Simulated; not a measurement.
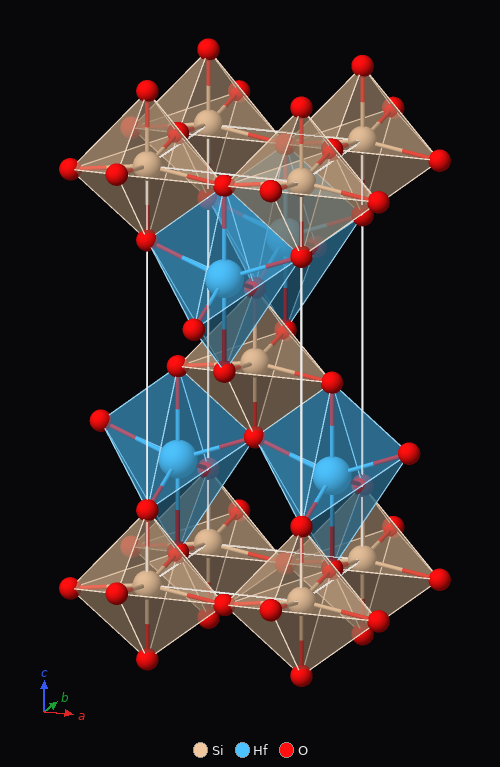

Crystal structure, polyhedral style, seen slightly off an axis. The outline marks the conventional unit cell. Some atoms of the next cells are drawn as well.

HfSiO$_{4}$, space group I-4m2 (No. 119), a = 3.72 Å, b = 3.72 Å, c = 9.76 Å, α = 90.00°, β = 90.00°, γ = 90.00°.

All computed values are from difference of finished runs, DFT, r2SCAN, plane waves, PAW. Settings: plane waves to 500 eV.

Predict the gap.

Answer. An insulator at this level, with a gap of 4.42 eV.

Source of the structure: a structure type filled with these elements by a generator (whether the compound takes this form wasn't checked). Earlier steps of the study may have refined or changed the cell and positions. It was run through an electronic-structure code as a DFT input.
